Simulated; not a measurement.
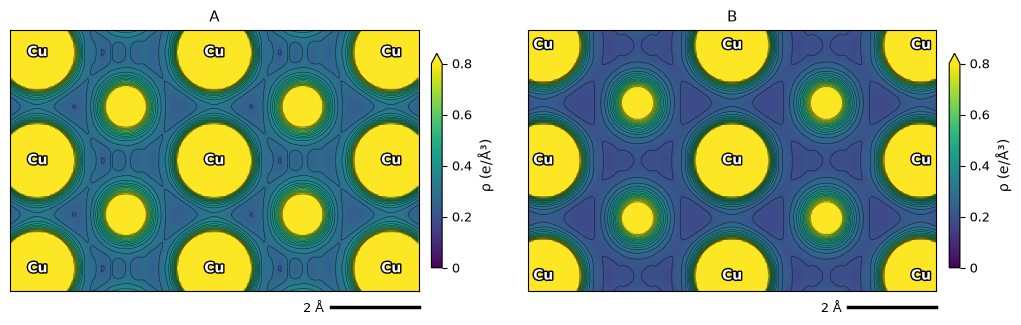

Cu. The valence electron density of two cells that differ in size, on the (11̄0) plane of each (indices in the axes of the calculation cell), at one length scale and on one colour scale; one has 10.5 and the other 12.8 Å³ an atom.

These are results of an electronic-structure code, DFT, r2SCAN, plane waves (500 eV) with PAW, scalar-relativistic, not measurements.

Which panel shows the smaller cell, and what does the compression change?

Panel A is the smaller cell, by 18 % in volume. From the larger cell to the smaller, Cu–Cu goes from 2.63 to 2.46 Å, and the density at its midpoint from 0.23 to 0.32 e/Å³; the pressure goes from −14 to 17 GPa.

Cost: of two timed runs behind this (r2SCAN equation of state), the shorter took 16 s of wall time and the longer 18 s, on one thread of Intel Xeon Platinum 8259CL (Skylake/Cascade Lake). Shared hosts; development build.
